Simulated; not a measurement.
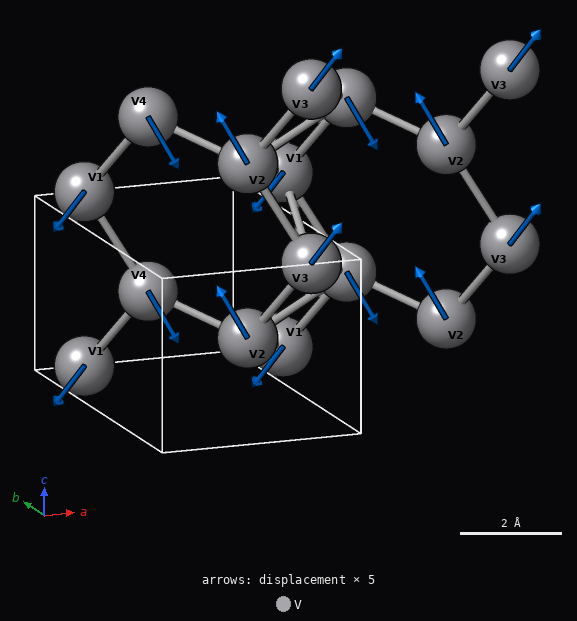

A relaxation of solid V (built on the alpha-gallium_64 type) (coarse preliminary run). The starting structure is drawn; blue arrows show the displacements (the part carried along by the change of the cell is left out), 5 times their true length.

A ball-and-stick model of the cell of the calculation, repeated 2 × 1 × 2 with one cell outlined, seen from a free direction.

Case: alpha-gallium type (Cmce, No. 64).

Level of theory: DFT PBE, scalar-relativistic, plane waves, PAW.

The input:
```yaml
crystal:
  lattice:
    - [2.0497405059, -3.4739300374, 0.0]
    - [2.0497405059, 3.4739300374, 0.0]
    - [0.0, 0.0, 4.1049340204]
  atoms:
    - { symbol: V, position: [0.1525, 0.8475, 0.0785] }
    - { symbol: V, position: [0.6525, 0.3475, 0.4215] }
    - { symbol: V, position: [0.8475, 0.1525, 0.9215] }
    - { symbol: V, position: [0.3475, 0.6525, 0.5785] }
basis:
  ecutwfc: 420
kpoints:
  mp_grid: { grid: [6, 6, 4] }
hamiltonian:
  xc: pbe
scf:
  occupations: { method: gaussian, width: 0.1 }
  lower_state_search: "off"
output:
  forces: true
  stress: true
  eigenvalues: true
relax:
  adjacent_minimum: "off"
  f_tol: 0.04
  max_steps: 70
  cell: { stress_tol: 0.4 }
```

What did the optimiser do to the structure, and how much energy did it gain?

Answer. The largest moves relative to the cell, 0.27 Å, are those of V1, V2, V3 and V4. V3 goes roughly along [1 0 3]. Cell: a = b 4.034 → 4.948 Å (+22.7 %), c 4.105 → 2.894 Å (−29.5 %), γ 118.9° → 128.0°. Volume −4.5 %. Near-neighbour distances that change, for instance: V1–V1 4.105 → 2.894 Å, V1–V2 3.387 → 2.607 Å, V1–V3 2.540 → 2.955 Å, V1–V3 (another image) 2.215 → 2.440 Å. New near contacts form: V1–V2 (3.39 → 2.61 Å), V3–V4 (3.39 → 2.61 Å). Among the angles between lasting bonds that change: V4–V1–V4 113.1° → 71.6°, V3–V1–V4 106.5° → 144.2°, V2–V1–V3 99.5° → 90.0°. The space group (tolerance 0.01 Å) goes from Cmce (No. 64) to Fmmm (No. 69). After 14 accepted moves (16 points after the start) the energy has fallen by 867 meV per atom. The largest force component goes from 0.39 to 0.03 eV/Å. The pressure goes from 12.27 to −0.01 GPa. The SCF was repeated twice at an unchanged geometry on a basis and grid sized afresh for the cell, which shifted the energy by 35.9 meV per atom at most.

Limits of the set-up: the k-point mesh may be coarse for a cell with partly filled bands.

Cost: the PBE cell relaxation behind this (4 atoms in its input) took 28 s of wall time on one thread (processor not recorded). The program was a development build.
